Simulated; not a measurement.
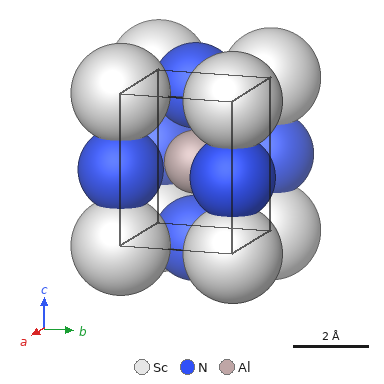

The crystal in a space-filling representation, seen slightly off an axis. The conventional unit cell is drawn as a box.

ScAlN2, space group P4/mmm (No. 123), a = 3.183 Å, b = 3.183 Å, c = 4.199 Å, α = 90.00°, β = 90.00°, γ = 90.00°. Origin of the cell: a structure type filled with these elements by a generator (whether the compound takes this form wasn't checked). The cell was then strained or its atoms displaced on purpose. The program was used for an electronic-structure calculation on it.

This one geometry was computed with an electronic-structure code (DFT, plane waves, PAW) at three levels of theory: PBE, HSE06 and r2SCAN. It was relaxed with r2SCAN and then strained.

Question: Which level gives the highest pressure at this volume, and what does that say about its equilibrium volume?

Answer: Highest: PBE (-6.7 GPa), which points to the largest equilibrium volume. Lowest, with the smallest volume: HSE06 (-11.9 GPa). Levels within 0.5 GPa of each other can't be told apart.

Question: How does the band gap change with the level of theory?

Answer: PBE: a gap of 0.72 eV, direct; r2SCAN: a gap of 1.15 eV, direct; HSE06: a gap of 1.95 eV, direct.

Question: Collect the results in a table.

Answer:
| level | cutoff (eV) | k-mesh of the run's cell | gap (eV) | pressure (GPa) |
| --- | --- | --- | --- | --- |
| PBE | 420 | 8×8×6 | 0.72 | -6.7 |
| HSE06 | 420 | 6×6×4 | 1.95 | -11.9 |
| r2SCAN | 500 | 8×8×6 | 1.15 | -10.4 |

Gaps are taken on the k-mesh, the band path or extra points of each run.

Wall-clock times with 4 atoms in the input: PBE single point, 1.1 s; r2SCAN single point, 2.4 s; HSE06 single point, 35 s. They ran on 4 threads of Arm Neoverse V1. Launch command: `dft run input.yaml --threads 4 --pin off --max-ram 3686MiB --backend cpu --events-out ev --progress --plain --runs-dir out`. This isn't a like-for-like benchmark. The hosts were shared, so the times are rough. The program was a development build.
